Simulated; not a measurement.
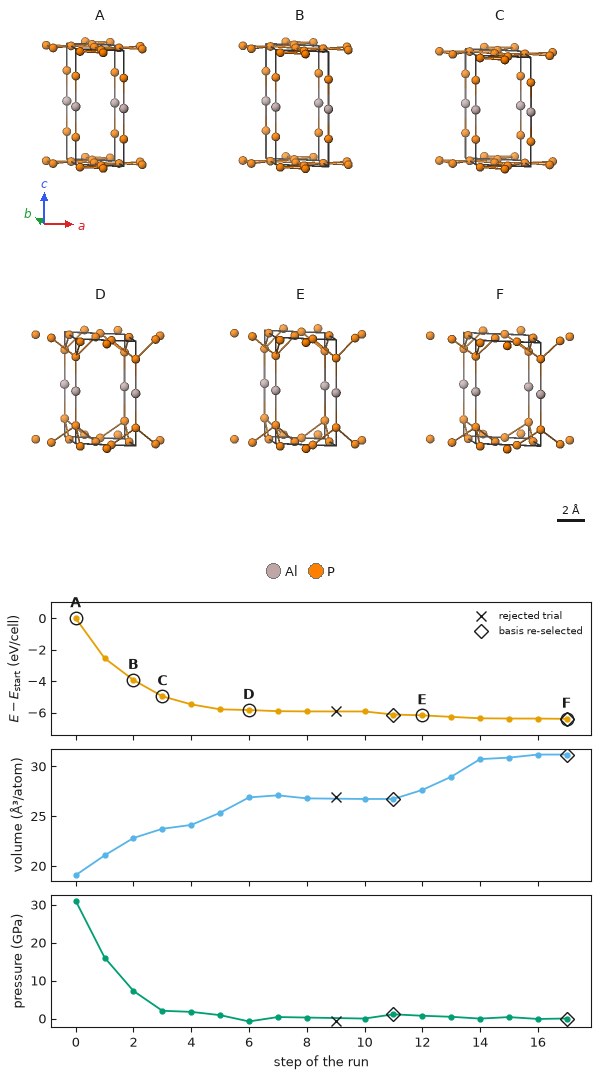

Frames of a relaxation of solid AlP$_{5}$ (a generated structure, set up in P-62m) (coarse preliminary run), marked on the history of the run. A ball-and-stick model of the cell of the calculation, seen slightly off an axis.

These are results of DFT PBE, scalar-relativistic, plane waves, PAW, not measurements.

Input file:
```yaml
crystal:
  lattice:
    - [3.87122137, 0.0, 0.0]
    - [-1.93561069, 3.35257605, 0.0]
    - [0.0, 0.0, 8.82104983]
  atoms:
    - { symbol: Al, position: [0.0, 0.0, 0.5] }
    - { symbol: P, position: [0.52715068, 0.0, 0.0] }
    - { symbol: P, position: [0.0, 0.52715068, 0.0] }
    - { symbol: P, position: [0.47284932, 0.47284932, 0.0] }
    - { symbol: P, position: [0.0, 0.0, 0.2353366] }
    - { symbol: P, position: [0.0, 0.0, 0.7646634] }
basis:
  ecutwfc: 420
kpoints:
  mp_grid: { grid: [6, 6, 2] }
hamiltonian:
  xc: pbe
scf:
  occupations: { method: gaussian, width: 0.1 }
  lower_state_search: "off"
output:
  forces: true
  stress: true
  eigenvalues: true
relax:
  adjacent_minimum: "off"
  f_tol: 0.04
  max_steps: 70
  cell: { stress_tol: 0.4 }
```

Command:
```bash
dft run input.yaml --threads 1 --pin off --max-ram 2560MiB --backend cpu --events-out ev --progress --plain --runs-dir out
```

What happens along the run?

Answer. The largest moves relative to the cell, 0.61 Å, are those of P5 and P6. P5 goes along −c. Al stays in place. The drawn cell changes as follows: a = b 3.871 → 5.235 Å (+35.2 %), c 8.821 → 7.887 Å (−10.6 %); the volume changes by +63.5 %. Near-neighbour distances that change, for instance: P5–P6 4.152 → 2.491 Å, P2–P3 1.944 → 2.882 Å, P2–P5 2.911 → 3.540 Å, P2–P5 (another image) 2.768 → 2.290 Å. New near contacts form: P2–P5 (2.77 → 2.29 Å), P2–P6 (2.77 → 2.29 Å), P3–P5 (2.77 → 2.29 Å), P3–P6 (2.77 → 2.29 Å). Near contacts open: P2–P3 (1.94 → 2.88 Å), P2–P4 (1.94 → 2.88 Å), P3–P4 (1.94 → 2.88 Å). The space group stays P-62m (No. 189). After 14 accepted moves (17 points after the start) the energy has fallen by 6.392 eV per cell of the calculation. The largest force component goes from 1.2 to 0.018 eV/Å. Pressure: 31.05 GPa at the start and 0.02 GPa at the end. The line search rejected the trial step at point 9 of the run, counted from 0. The SCF was repeated twice at an unchanged geometry on a basis and grid sized afresh for the cell, which shifted the energy by 0.195 eV per cell of the calculation at most. Energy changes below include the shifts from bases selected anew. From step 0 to 2: P atoms move most (0.05 Å), volume +19.6 %, energy −3.925 eV per cell of the calculation. From step 2 to 3: P atoms move most (0.20 Å), volume +4.0 %, energy −1.035 eV per cell of the calculation. From step 3 to 6: P atoms move most (0.46 Å), volume +13.3 %, energy −0.873 eV per cell of the calculation. From step 6 to 12: P atoms move most (0.10 Å), volume +2.8 %, energy −0.338 eV per cell of the calculation. From step 12 to 17: P atoms move most (0.11 Å), volume +12.9 %, energy −0.221 eV per cell of the calculation.

Time and hardware: the PBE cell relaxation behind this (6 atoms in its input) took 3.9 min on one thread of Intel Xeon at 2.5 GHz (Skylake/Cascade Lake), with a peak memory of 0.39 GiB. The host was shared with other jobs. The program was a development build.
